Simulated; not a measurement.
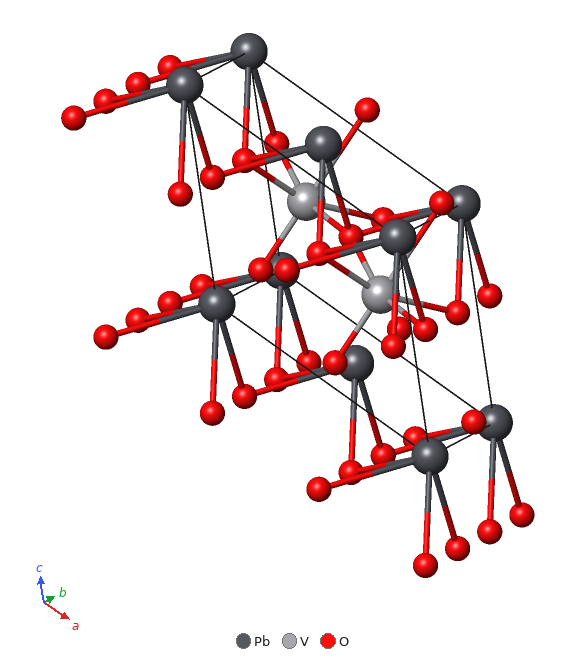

Structure drawing (ball-and-stick), viewed slightly off an axis. One cell (the run's own, in a reduced setting) is framed, with atoms on its boundary repeated. Some atoms of the next cells are drawn as well.

```
CELL_PARAMETERS angstrom
-3.93598 -3.93598 0.00000
3.93598 -3.93598 0.00000
0.00000 3.93598 4.17430
ATOMIC_POSITIONS crystal
Pb 0.00000 0.00000 0.00000
Pb 0.50000 0.50000 0.00000
V 0.76840 0.26840 0.53680
V 0.26840 0.76840 0.53680
O 0.55500 0.05500 0.11000
O 0.05500 0.55500 0.11000
O 0.55450 0.05450 0.60900
O 0.05450 0.55450 0.60900
O 0.55450 0.55450 0.60900
O 0.05450 0.05450 0.60900
```

The calculation used DFT, PAW plane waves, r2SCAN, with 500 eV cutoff, k-points about 0.27 Å⁻¹ apart, Methfessel-Paxton smearing of 0.28 eV, collinear spins. The state is antiferromagnetic.

What does a Bader analysis give?

Answer. V +2.15 e; Pb +1.44 e; O -1.23 to -1.13 e.

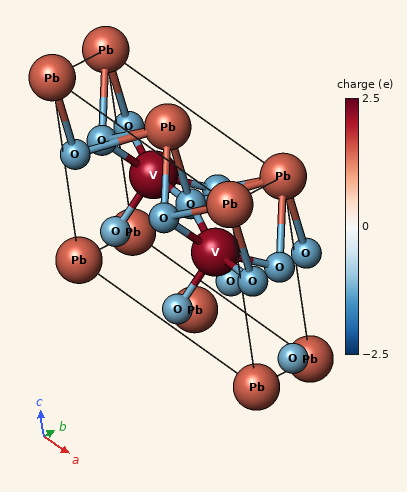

The atoms coloured by those charges.

Provenance: a generated cell, made by putting these elements into a known structure type (the compound may or may not exist in this form); not relaxed. A calculation with the program used it as input.

At this level of theory the cell isn't at rest (stretched, at -9 GPa and force components up to 2.1 eV/Å), so its distances can differ from those at equilibrium, the more so the softer the solid, and its magnetic state may change on relaxation.

Time and hardware: the run behind this (10 atoms in its input) took 4.5 min (wall time) on 2 threads (processor not recorded). The program was a development build.
